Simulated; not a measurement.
**LaAs: density, localisation and related maps**

Input file:

```
crystal:
  lattice:
    - [0.2370701346, 3.4750154238, 3.4750154238]
    - [3.4750154238, 0.2370701346, 3.4750154238]
    - [3.4750154238, 3.4750154238, 0.2370701346]
  atoms:
    - { symbol: La, position: [0.0066528664, 0.0066528664, 0.0066528664] }
    - { symbol: As, position: [0.2433471336, 0.2433471336, 0.2433471336] }
kpoints:
  mp_grid: { grid: [6, 6, 6] }
  band_path:
    path:
      - [0.0, 0.0, 0.0]
      - [-0.5, -0.5, 0.0]
      - [-0.375, -0.375, 0.25]
      - [-0.375, 0.0, 0.375]
      - [0.0, 0.0, 0.5]
      - [-0.5, -0.25, 0.25]
    npoints: 1
hamiltonian:
  xc: r2scan
scf:
  occupations: { method: fixed }
  n_extra_bands: 4
output:
  forces: true
  stress: true
  eigenvalues: true
  write_density: true
  write_potential: true
  elf: true
  volumetric_format: npy
```

Launched as:

```sh
dft run input.yaml --threads 4 --pin off --max-ram 3686MiB --backend cpu --events-out ev --progress --plain --runs-dir out
```

Below, planes, directions and counts refer to the conventional cell (a = 4.58 Å, b = 4.58 Å, c = 12.45 Å, α = 90.00°, β = 90.00°, γ = 120.00°).

Space group R3m; started from the zincblende prototype, which need not be the ambient phase; changed on purpose from its base cell (epitaxial 111 strain -4.8%).

Level of theory: DFT, r2SCAN, plane waves, PAW.

In a PAW calculation such maps are meaningful between the atoms, not at the nuclei.

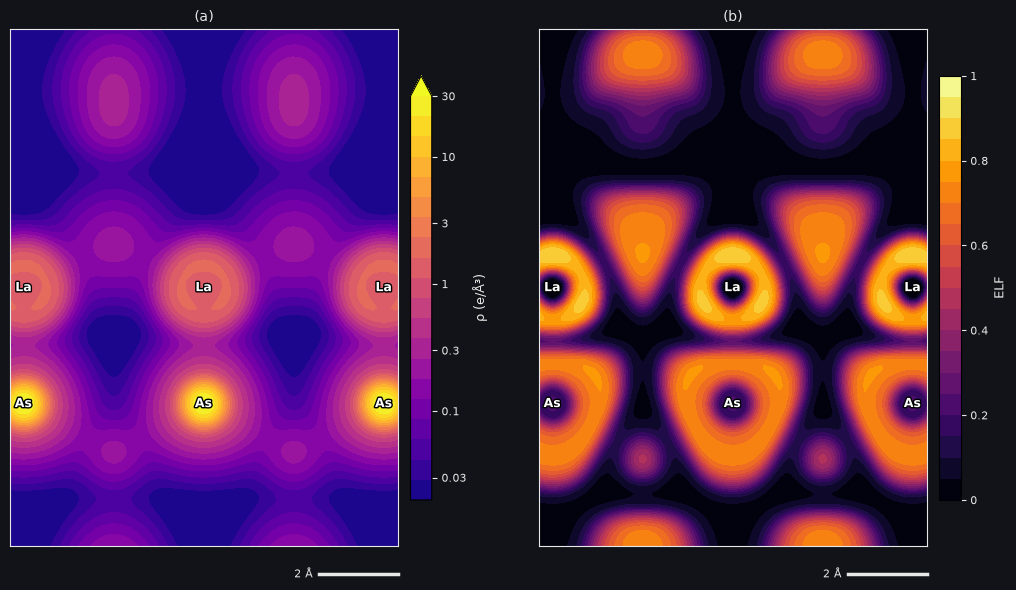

Figure 1. (a) valence pseudo-density; (b) ELF on the (010) plane of the conventional cell.

Question: Read the bonding off the picture.

Answer:
- The section cuts through La and As sites.
- La–As (2.95 Å): ρ at the midpoint is about 0.28 e/Å³; the ELF is about 0.30 at the midpoint.
- Between the atoms the lowest density in this plane is 0.01 e/Å³.
- The features right at La lie inside the PAW spheres, where the map follows smoothed inner orbitals and isn't to be read closely.

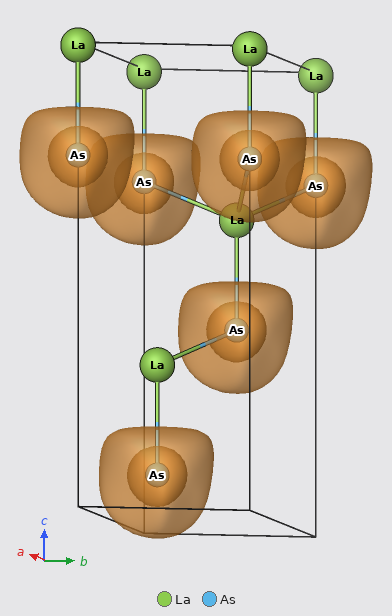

Figure 2. Isosurface of the electron localisation function at 0.65 (orange), seen at an oblique angle. Only the valence region is drawn (cores and ρ < 0.01 e/Å³ removed). Sticks mark near contacts.

Question: What do the ELF domains correspond to?

Answer: At this value the surface marks out three regions wrapped around As (the valence shell of each), counted in one cell of 6 atoms. Any copies at cell faces, edges or corners count once. Along the contacts the grid gives the following. La–As (2.90 Å): the ELF is about 0.35 at the midpoint.

Question: Metal or insulator at this level of theory?

Answer: It is gapped, with a Kohn–Sham gap of 1.6 eV on the k-point mesh (the band edges may lie off the mesh, which would make the gap smaller).

Cost: the r2SCAN single point behind this (2 atoms in its input) took 8.2 s (wall time) on 4 threads (processor not recorded). The program was a development build.
